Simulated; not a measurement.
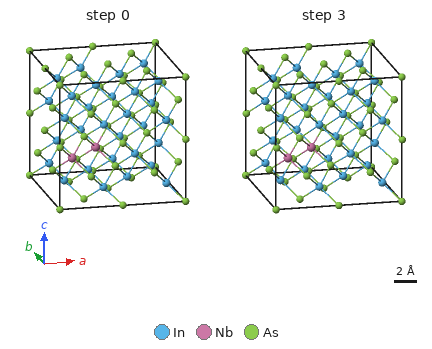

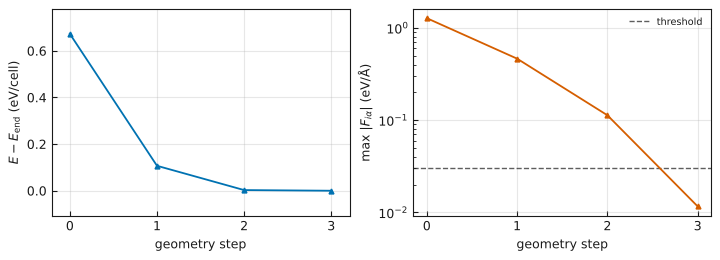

First and last geometry of a relaxation of a defect cell of composition In$_{30}$Nb$_{2}$As$_{32}$, with the history of the run. The picture is a ball-and-stick view of the cell of the calculation (origin shifted), seen slightly off an axis.

Computed with DFT, PBEsol, PAW, plane waves. (plane-wave cutoff 420 eV; k-point mesh 1 × 1 × 1; mesh shifted by (0.25, 0.25, 0.25); collinear spin; atoms relaxed in a fixed cell; force threshold 0.03 eV/Å; at most 80 steps)

Read the history and describe the run.

Answer. It converged. The atom that moves furthest is an As atom (0.17 Å roughly along [−1 −1 −1]). Largest moves by element: As 0.17 Å, Nb 0.08 Å, In 0.05 Å. The cell stays as it was. Some distances before and after: As–Nb 2.671 → 2.550 Å, As–Nb 2.658 → 2.540 Å, As–Nb 2.642 → 2.531 Å, As–In 2.580 → 2.666 Å. Among the angles between lasting bonds that change: In–As–Nb 108.7° → 113.5°, In–As–In 110.7° → 106.2°, As–In–As 108.9° → 113.0°. After 3 geometry steps the energy has fallen by 0.673 eV per cell of the calculation. Largest force component: 1.3 eV/Å at the start, 0.012 eV/Å at the end. Cost: 10 s on 1 × NVIDIA GB200 with 8 threads of Arm Neoverse-V2, peak memory 2.8 GiB.
